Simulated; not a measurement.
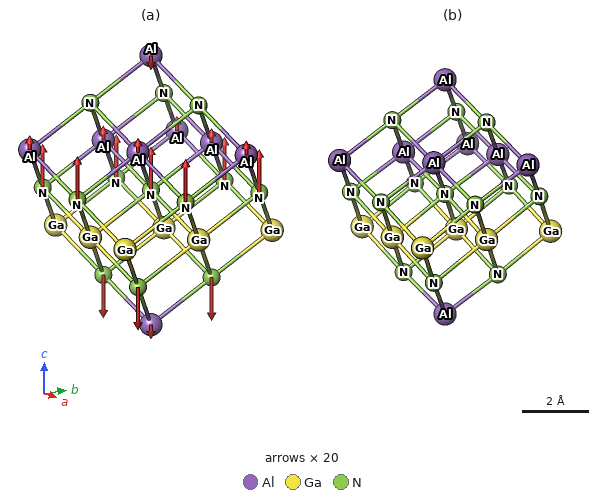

The structure of crystalline Al$_{2}$GaN$_{3}$ (a generated structure, set up in P-3m1) (coarse preliminary run) before (left) and after (right) a relaxation, at one scale. The red arrows give the displacements (the part carried along by the change of the cell is left out), magnified 20 times.

A ball-and-stick model of the atoms within 4.2 Å of the atom that moves most (axes of the cell of the calculation), seen slightly off an axis.

The calculation used DFT PBE, scalar-relativistic, plane waves, PAW.

Input
```yaml
crystal:
  lattice:
    - [3.36243686, 0.0, 0.0]
    - [-1.68121843, 2.91195574, 0.0]
    - [0.0, 0.0, 8.23625459]
  atoms:
    - { symbol: Al, position: [0.33333333, 0.66666667, 0.66666667] }
    - { symbol: Al, position: [0.66666667, 0.33333333, 0.33333333] }
    - { symbol: Ga, position: [0.0, 0.0, 0.0] }
    - { symbol: "N", position: [0.66666667, 0.33333333, 0.83333333] }
    - { symbol: "N", position: [0.0, 0.0, 0.5] }
    - { symbol: "N", position: [0.33333333, 0.66666667, 0.16666667] }
basis:
  ecutwfc: 420
kpoints:
  mp_grid: { grid: [6, 6, 2] }
hamiltonian:
  xc: pbe
scf:
  occupations: { method: gaussian, width: 0.1 }
  lower_state_search: "off"
output:
  forces: true
  stress: true
  eigenvalues: true
relax:
  adjacent_minimum: "off"
  f_tol: 0.04
  max_steps: 70
  cell: { stress_tol: 0.4 }
```

Launched with:
```bash
dft run input.yaml --threads 1 --pin off --max-ram 2560MiB --backend cpu --events-out ev --progress --plain --runs-dir out
```

Summarise the run.

After 6 accepted moves (8 points after the start) the energy has fallen by 844 meV per atom. Largest force component: 0.64 eV/Å at the start, 0.007 eV/Å at the end. Pressure: −39.23 GPa at the start and 0.01 GPa at the end. At 2 points the geometry stayed and the basis and grid were re-selected for the new cell (energy shift of 2.9 meV per atom at most each time). The largest moves relative to the cell, 0.067 Å, are those of N4 and N6. N6 goes along +c. By element the largest moves are N 0.067 Å, Al 0.023 Å. Ga stays in place. Cell: a = b 3.362 → 2.925 Å (−13.0 %), c 8.236 → 7.171 Å (−12.9 %). Volume −34.1 %. Near-neighbour distances that change, for instance: Al1–N4 2.378 → 2.044 Å, Al1–N5 2.378 → 2.056 Å, Ga3–N4 2.378 → 2.108 Å. Bond angles that change, for instance: Al2–N6–Ga3 180.0° → 177.5°, N4–Ga3–N6 90.0° → 92.1°, Ga3–N6–Ga3 90.0° → 87.9°. The space group stays P-3m1 (No. 164).

Timing: the PBE cell relaxation behind this (6 atoms in its input) took 8.5 s on one thread of Intel Xeon 6975P-C (Granite Rapids), with a peak memory of 0.4 GiB. The host was shared with other jobs. The program was a development build.
